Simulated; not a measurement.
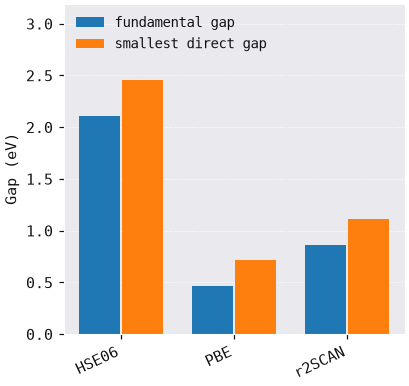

Gaps of AgRhO2, space group R-3m (No. 166), 4 atoms in the cell, delafossite (3R) type, at several levels of theory on one cell (plane waves and PAW; edges over the mesh and the special points).

### How does the gap depend on the level, and does its kind change?

In rising order: PBE 0.47 eV, r2SCAN 0.86 eV and HSE06 2.11 eV. It is indirect at every level.

Run times: 3 timed runs behind this (inputs of 4 atoms) took 3.8 s to 1.9 min of wall time each, on 4 threads of Arm Neoverse V1. The hosts were shared with other jobs. The program was a development build.
